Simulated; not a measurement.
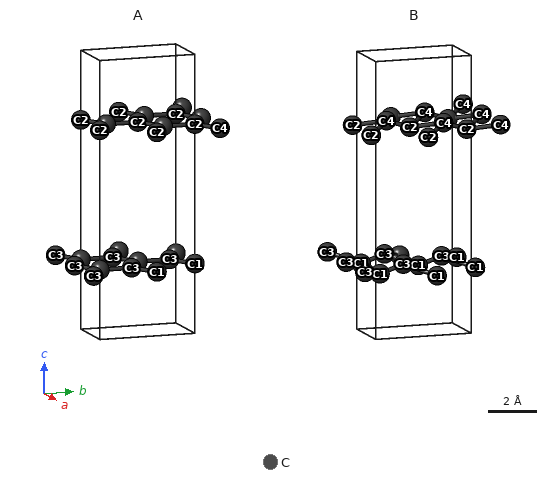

Two geometries of crystalline C (a generated structure, set up in Cmc2_1) (coarse preliminary run), drawn at one scale. One is the start of a relaxation, the other its converged end. Style: ball-and-stick. Shown: the conventional cell (2 times the calculation's cell), slightly off an axis. Lengths and directions refer to the drawn axes.

The calculation used an electronic-structure code, DFT PBE, scalar-relativistic, plane waves, PAW. Set-up: plane-wave cutoff 420 eV; k-point mesh 8 × 8 × 2; occupations gaussian; smearing width 0.1 eV; no spin polarisation; cell and atoms relaxed; force threshold 0.04 eV/Å; at most 70 steps.

> Which of the two is the end point?

Structure A is the relaxed one. The energy falls by 2608 meV per atom in 6 accepted moves (7 points after the start). Largest force component: 28 eV/Å at the start, 0.0018 eV/Å at the end. Pressure: 39.00 GPa at the start and −0.08 GPa at the end. The SCF was repeated once at an unchanged geometry on a basis and grid sized afresh for the cell, which shifted the energy by 0.4 meV per atom at most. The largest moves relative to the cell, 0.26 Å, are those of C1, C2, C3 and C4. C3 goes along [0 3 −1]. The drawn cell changes as follows: a 2.436 → 2.467 Å (+1.3 %), b 4.295 → 4.273 Å (−0.5 %), c 12.027 → 12.078 Å (+0.4 %); the volume changes by +1.2 %. Near-neighbour distances that change, for instance: C1–C3 1.103 → 1.424 Å, C1–C3 (another image) 1.678 → 1.424 Å. Among the angles between lasting bonds that change: C3–C1–C3 93.1° → 120.0°, C3–C1–C3 123.9° → 120.0°. The space group (tolerance 0.01 Å) goes from Cmc2_1 (No. 36) to P6_3/mmc (No. 194). Cost: 25 s on 1 thread of Intel(R) Xeon(R) Processor @ 2.70GHz, on a shared host, peak memory 0.37 GiB.

Limits of the set-up: without a dispersion correction the spacing of layers or molecules that only dispersion holds together is unreliable.
